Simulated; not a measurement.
**Run report: NiSi, geometry relaxation (part 2 of 2)**

Continued. System: NiSi (Fm-3m, 2 atoms in the cell). Method: DFT, LDA, plane waves, PAW, no spin polarisation; cutoff 420 eV, 1×1×1 k-mesh, Fermi–Dirac smearing of 0.08 eV. The structure was built on a prototype by a generator; it need not be a known phase. Some settings of this run were made unusual or wrong on purpose.

Geometry of the input (Å; fractional positions):
```
0.0000  2.3025  2.3025
2.3025  0.0000  2.3025
2.3025  2.3025  0.0000
Ni 0.0000  0.0000  0.0000
Si 0.5000  0.5000  0.5000
```

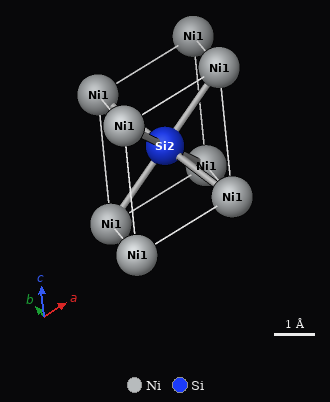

Figure 1. The geometry at step 3 of the log (ball-and-stick view of the cell of the calculation, seen slightly off an axis; atoms are numbered from 1 in the order of the input).

## Output, continued
```
relax step   6: F+E_penalty+E_count = -6374.56673895 eV  Δ(F+E_penalty+E_count) = -2.319e-4 eV  max|allowed force component| = 2.814e-26 eV/Å  Δτ_max = 0.0000 Å  P = +0.162 GPa  Ω = 28.585 Å³  stress off target by 1.62e-1 GPa  SCF on the basis re-selected at this cell (its energy is not comparable with the rows above)  (6 SCF iters)
basis re-selected at this cell: Δ(F+E_penalty+E_count) = -2.319e-4 eV, ΔP = +0.151 GPa vs the last step (what re-selecting the basis moved and the step between two readings of the Pulay correction, over unlike ranges about the cutoff, after the strain that the cell walked since its last selection, with what the two solves' SCF thresholds leave and, on support functions, any second-order correction that the steps lacked; it is no measure of the basis error at this ecutwfc). This SCF's stress stands 1.62e-1 GPa from its target on what of the cell is left free (relax.cell.stress_tol is 5.00e-2 GPa) and its largest allowed force component is 2.81e-26 eV/Å (relax.f_tol is 5.00e-3 eV/Å): not within both, so this SCF does not close the relaxation
Crystal: 2 atoms, lattice volume = 28.626 Å³
iter 1 solved again at ethr=1.86e-8 eV; its pass at ethr=3.10e-3 eV (dr2=4.08e-6 eV) is discarded
SCF iter   1: F=—  HF=-6374.566717 eV  |F-HF|=—  |Δ(HF+E_count)|=         —  Δρ=1.47e-4  dr2=3.78e-6  ethr=1.86e-8  ⟨swp⟩=2.0  Hψ=88  notcnv=0
preconditioner: auto → none  [insulator: Δε(μ)=4.849 eV  Ē_g=9.158 eV  σ=0.080 eV  W_gap=0.67  n_scr=14 (ndim 8)  ℏωp=26.0 eV  f_vac=0.000  D(μ)=16.67/eV (n_scr^D=530)  ε∞_Penn≈9.0]
SCF iter   2: F=—  HF=-6374.566717 eV  |F-HF|=—  |Δ(HF+E_count)|=   3.16e-7  Δρ=1.59e-4  dr2=5.51e-6  ethr=1.72e-8  ⟨swp⟩=3.0  Hψ=33  notcnv=0
SCF iter   3: F=—  HF=-6374.566716 eV  |F-HF|=—  |Δ(HF+E_count)|=   6.29e-7  Δρ=1.19e-4  dr2=2.28e-6  ethr=1.72e-8  ⟨swp⟩=3.0  Hψ=33  notcnv=0
SCF iter   4: F=—  HF=-6374.566716 eV  |F-HF|=—  |Δ(HF+E_count)|=   2.74e-7  Δρ=5.53e-5  dr2=5.03e-7  ethr=1.04e-8  ⟨swp⟩=1.0  Hψ=15  notcnv=0
SCF iter   5: F=-6374.566716 eV  HF=-6374.566716 eV  |F-HF|=1.64e-8  |Δ(HF+E_count)|=   6.23e-8  Δρ=1.06e-5  dr2=1.68e-8  ethr=2.97e-10  ⟨swp⟩=3.0  Hψ=62  notcnv=0
SCF 7 converged in 5 iterations: F = -6374.566716 eV  dr2 = 1.68e-8
relax step   7: F+E_penalty+E_count = -6374.56671615 eV  Δ(F+E_penalty+E_count) = +2.280e-5 eV  max|allowed force component| = 7.856e-30 eV/Å  Δτ_max = 0.0000 Å  P = +0.001 GPa  Ω = 28.626 Å³  energy of the carried Pulay correction = -4.333e-5 eV  (5 SCF iters, dr2 threshold 6.54e-8 eV, accepted)
iter 1 solved again at ethr=2.19e-6 eV; its pass at ethr=3.10e-3 eV (dr2=4.82e-4 eV) is discarded
SCF iter   1: F=—  HF=-6374.566717 eV  |F-HF|=—  |Δ(HF+E_count)|=         —  Δρ=2.26e-5  dr2=7.88e-8  ethr=2.19e-6  ⟨swp⟩=2.0  Hψ=110  notcnv=0
eigensolver tolerance schedule: the retry pair's looser diagonalisation over-reported the residual by 6119.50 of it (diagonalisation noise at an unbounded share of the residual, at the tolerance the schedule requests for it); recorded, not acted on — ethr = c·dr2/N_el stays at c = 1.0e-1
preconditioner: auto → none  [insulator: Δε(μ)=4.848 eV  Ē_g=9.157 eV  σ=0.080 eV  W_gap=0.67  n_scr=14 (ndim 8)  ℏωp=26.0 eV  f_vac=0.000  D(μ)=16.67/eV (n_scr^D=530)  ε∞_Penn≈9.0]
SCF iter   2: F=—  HF=-6374.566716 eV  |F-HF|=—  |Δ(HF+E_count)|=   1.01e-6  Δρ=5.80e-5  dr2=6.15e-7  ethr=3.58e-10  ⟨swp⟩=3.0  Hψ=41  notcnv=0
SCF iter   3: F=—  HF=-6374.566716 eV  |F-HF|=—  |Δ(HF+E_count)|=   1.01e-7  Δρ=7.90e-6  dr2=1.17e-8  ethr=3.58e-10  ⟨swp⟩=2.0  Hψ=24  notcnv=0
SCF iter   4: F=—  HF=-6374.566716 eV  |F-HF|=—  |Δ(HF+E_count)|=   1.97e-9  Δρ=2.62e-6  dr2=1.09e-9  ethr=5.30e-11  ⟨swp⟩=2.0  Hψ=20  notcnv=0
SCF iter   5: F=—  HF=-6374.566716 eV  |F-HF|=—  |Δ(HF+E_count)|=  1.31e-10  Δρ=1.34e-6  dr2=3.03e-10  ethr=4.95e-12  ⟨swp⟩=1.0  Hψ=15  notcnv=0
SCF iter   6: F=—  HF=-6374.566716 eV  |F-HF|=—  |Δ(HF+E_count)|=  5.28e-11  Δρ=3.52e-7  dr2=2.00e-11  ethr=1.38e-12  ⟨swp⟩=2.0  Hψ=18  notcnv=0
SCF iter   7: F=-6374.566716 eV  HF=-6374.566716 eV  |F-HF|=3.64e-12  |Δ(HF+E_count)|=  3.64e-12  Δρ=1.77e-7  dr2=5.09e-12  ethr=1.00e-12  ⟨swp⟩=5.0  Hψ=65  notcnv=0
SCF 8 converged in 7 iterations: F = -6374.566716 eV  dr2 = 5.09e-12
relax step   8: F+E_penalty+E_count = -6374.56671616 eV  Δ(F+E_penalty+E_count) = -1.377e-8 eV  max|allowed force component| = 9.963e-27 eV/Å  Δτ_max = 0.0000 Å  P = +0.002 GPa  Ω = 28.626 Å³  stress off target by 1.68e-3 GPa  SCF on the basis re-selected at this cell (its energy is not comparable with the rows above)  (7 SCF iters)
```

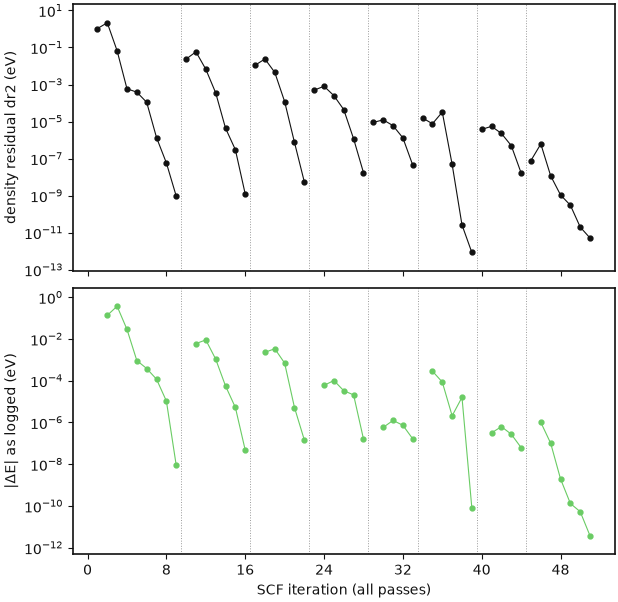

Figure 2. Convergence of the self-consistent field: density residual dr2 and size of the energy change against the SCF iteration. The dotted lines part the SCF passes of the relaxation: geometry steps, rejected trials and re-solves on a re-selected basis. The 8 passes take 5 to 9 iterations each, 51 in all.

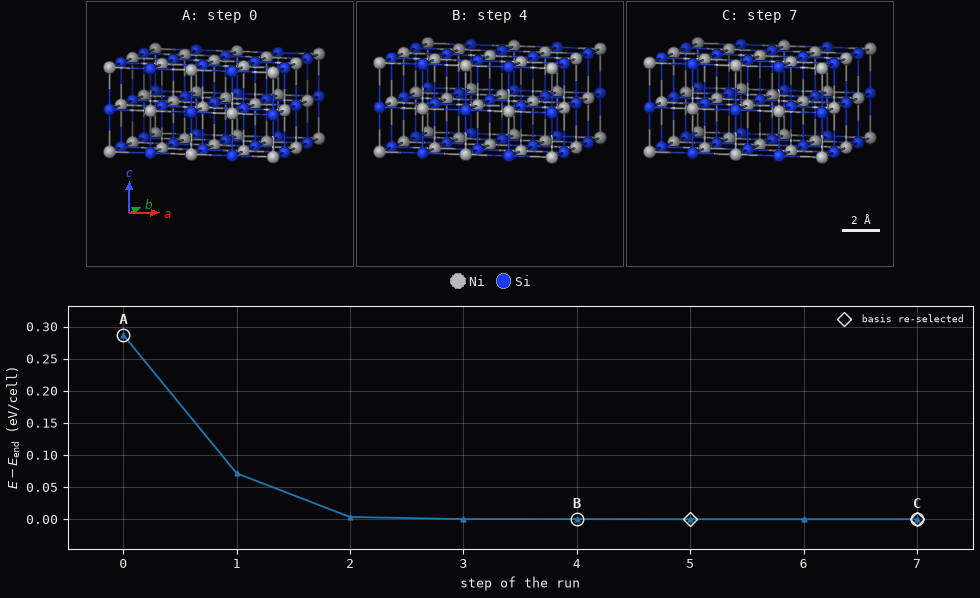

Figure 3. Frames of the relaxation (ball-and-stick view of the cell 4 times as large as that of the calculation, set on its symmetry axes, repeated 2 × 2 × 1, seen slightly off an axis) above the curves, on which the letters mark them (the first geometry is step 0 here and step 1 in the log).

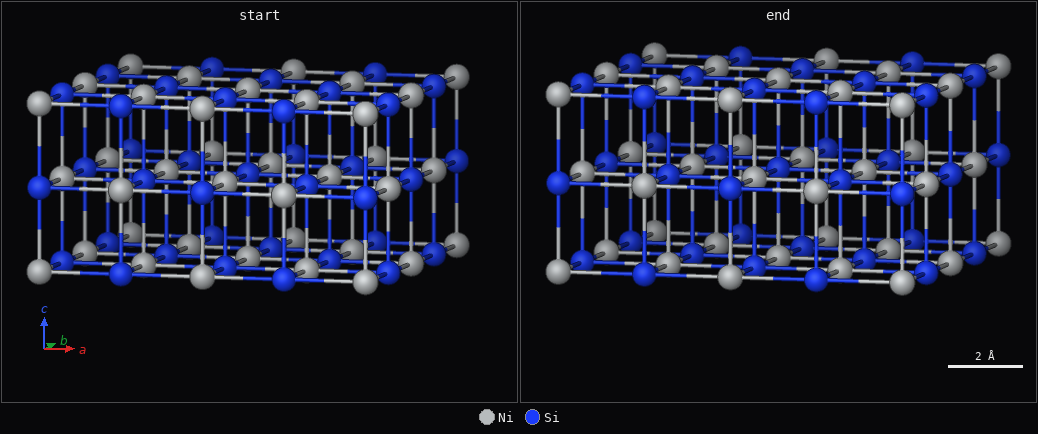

Figure 4. Before (left) and after (right) the relaxation, at one scale (ball-and-stick view of the cell 4 times as large as that of the calculation, set on its symmetry axes, repeated 2 × 2 × 1, seen slightly off an axis). The atoms keep their places relative to the cell (all moves are under 0.005 Å). Cell: a = b = c 4.605 → 4.856 Å (+5.5 %). Volume +17.3 %. Distances before and after: Ni1–Si2 2.302 → 2.428 Å. The space group stays Fm-3m (No. 225). After 5 geometry steps the energy has fallen by 0.287 eV per cell of the calculation. All forces vanish by symmetry, so only the cell relaxes. The pressure goes from 25.43 to 0.00 GPa. 1 further SCF at an unchanged geometry re-selected the plane-wave basis for the new cell. The energy change given includes the shifts at the re-selections in mid-walk, which come without any move. A last SCF at the same geometry on a re-selected plane-wave basis shifts the energy by next to nothing (0.0 meV per cell of the calculation). (Atoms are counted from 1 in the order of the input.)

```
basis re-selected at this cell: Δ(F+E_penalty+E_count) = -1.377e-8 eV, ΔP = +0.001 GPa vs the last step (what re-selecting the basis moved, of the pressure what is left beyond the Pulay correction that the steps carried, after the strain that the cell walked since its last selection, with what the two solves' SCF thresholds leave and, on support functions, any second-order correction that the steps lacked; it is no measure of the basis error at this ecutwfc). This SCF's stress stands 1.68e-3 GPa from its target on what of the cell is left free (relax.cell.stress_tol is 5.00e-2 GPa) and its largest allowed force component is 9.96e-27 eV/Å (relax.f_tol is 5.00e-3 eV/Å): within both
SCF converged after 7 iterations
Free energy (F): -6374.566716 eV
Harris-Foulkes:  -6374.566716 eV  (|F-HF|=3.64e-12)
Internal energy: -6374.261189 eV  (E = F + TS)
E sigma→0 (E₀):  -6374.413953 eV
Entropy (-TS):   -0.305527 eV (-152.763 meV/atom)
Fermi energy:    15.175361 eV
--- Per-component energies (eV) ---
  E_band       = -347.904019
  E_kinetic    = 345.287786
  E_local      = -4638.558349  (includes V_loc(G=0)·N_el)
  E_nonlocal   = 672.452439
  E_hartree    = 1990.845768
  E_xc         = -138.647195
  E_vxc        = -155.802455  (∫ρ·V_xc dr)
  E_paw        = -2062.221138  (= ΣΔE_a)
  E_vpaw       = -552.975159  (= ΣTr[D̂ρ^β])
  E_aug_tail   = 0.000383  (compensation charges beyond the density's cutoff)
  E_ewald      = -2543.939335
  E_core_change = 0.518451  (= ΣΔE_core)
  E_smearing   = -0.305527  (= −TS)
  E_closure    = 0.000000  (closes the sum)
  Σ components = -6374.566716   (vs F -6374.566716, Δ=0.00e0)
--- Forces (eV/Å), atoms counted from 1 ---
  atom   1  Ni     0.00000000    -0.00000000    -0.00000000
  atom   2  Si    -0.00000000     0.00000000    -0.00000000
  max |Σ_I F_I| component: 1.62e-27 eV/Å
--- Stress (GPa, compression-positive) ---
        0.001678       0.000000       0.000000
        0.000000       0.001678       0.000000
        0.000000       0.000000       0.001678
  P = ⅓ Tr σ = 0.0017 GPa (0.017 kbar)
--- Relaxed structure (6 steps of the walk, 6 accepted, 2 SCFs on fresh bases) ---
  F+E_penalty+E_count = -6374.56671616 eV   max|allowed force component| = 9.963e-27 eV/Å   (the final SCF, on the basis selected at the relaxed cell)
  cell:  # Å, volume = 28.6263 Å³
    - [6.440327295989898e-34, 2.427981104947878, 2.427981104947878]
    - [2.427981104947878, -2.59997737498908e-34, 2.427981104947878]
    - [2.427981104947878, 2.427981104947878, 7.165366921259423e-35]
  atoms:
    - { symbol: Ni, position: [-1.7286779020157556e-33, 3.3458281212575385e-34, 1.0037484554889977e-33] }
    - { symbol: Si, position: [0.5, 0.5, 0.5] }
```

## Trajectory as extended XYZ (Å, eV, eV/Å), 8 frames, from step=1 to step=8
```
2
Lattice="0.0000 2.3025 2.3025 2.3025 0.0000 2.3025 2.3025 2.3025 0.0000" Properties=species:S:1:pos:R:3:forces:R:3 step=1 energy=-6374.27984 pressure_GPa=25.43
Ni    0.0000    0.0000    0.0000    0.0000   0.0000   0.0000
Si    2.3025    2.3025    2.3025    0.0000   0.0000   0.0000
2
Lattice="0.0000 2.3620 2.3620 2.3620 0.0000 2.3620 2.3620 2.3620 0.0000" Properties=species:S:1:pos:R:3:forces:R:3 step=2 energy=-6374.49530 pressure_GPa=11.07
Ni    0.0000    0.0000    0.0000    0.0000   0.0000   0.0000
Si    2.3620    2.3620    2.3620    0.0000   0.0000   0.0000
2
Lattice="0.0000 2.4124 2.4124 2.4124 0.0000 2.4124 2.4124 2.4124 0.0000" Properties=species:S:1:pos:R:3:forces:R:3 step=3 energy=-6374.56328 pressure_GPa=2.13
Ni    0.0000    0.0000    0.0000    0.0000   0.0000   0.0000
Si    2.4124    2.4124    2.4124    0.0000   0.0000   0.0000
2
Lattice="0.0000 2.4250 2.4250 2.4250 0.0000 2.4250 2.4250 2.4250 0.0000" Properties=species:S:1:pos:R:3:forces:R:3 step=4 energy=-6374.56647 pressure_GPa=0.26
Ni    0.0000    0.0000    0.0000    0.0000   0.0000   0.0000
Si    2.4250    2.4250    2.4250    0.0000   0.0000   0.0000
2
Lattice="0.0000 2.4268 2.4268 2.4268 0.0000 2.4268 2.4268 2.4268 0.0000" Properties=species:S:1:pos:R:3:forces:R:3 step=5 energy=-6374.56651 pressure_GPa=0.01
Ni    0.0000    0.0000    0.0000    0.0000   0.0000   0.0000
Si    2.4268    2.4268    2.4268    0.0000   0.0000   0.0000
2
Lattice="0.0000 2.4268 2.4268 2.4268 0.0000 2.4268 2.4268 2.4268 0.0000" Properties=species:S:1:pos:R:3:forces:R:3 step=6 energy=-6374.56674 pressure_GPa=0.16
Ni    0.0000    0.0000    0.0000    0.0000   0.0000   0.0000
Si    2.4268    2.4268    2.4268    0.0000   0.0000   0.0000
2
Lattice="0.0000 2.4280 2.4280 2.4280 0.0000 2.4280 2.4280 2.4280 0.0000" Properties=species:S:1:pos:R:3:forces:R:3 step=7 energy=-6374.56672 pressure_GPa=0.00
Ni    0.0000    0.0000    0.0000    0.0000   0.0000   0.0000
Si    2.4280    2.4280    2.4280    0.0000   0.0000   0.0000
2
Lattice="0.0000 2.4280 2.4280 2.4280 0.0000 2.4280 2.4280 2.4280 0.0000" Properties=species:S:1:pos:R:3:forces:R:3 step=8 energy=-6374.56672 pressure_GPa=0.00
Ni    0.0000    0.0000    0.0000    0.0000   0.0000   0.0000
Si    2.4280    2.4280    2.4280    0.0000   0.0000   0.0000
```

The run behind this (2 atoms in its input) needed 1.4 s of wall time on one thread of Intel Xeon 6975P-C (Granite Rapids), with a peak memory of 0.31 GiB. The command was `dft run input.yaml --threads 1 --pin off --max-ram 2048MiB --backend cpu --events-out ev --progress --plain --runs-dir out`. The host was shared with other jobs. The program was a development build.
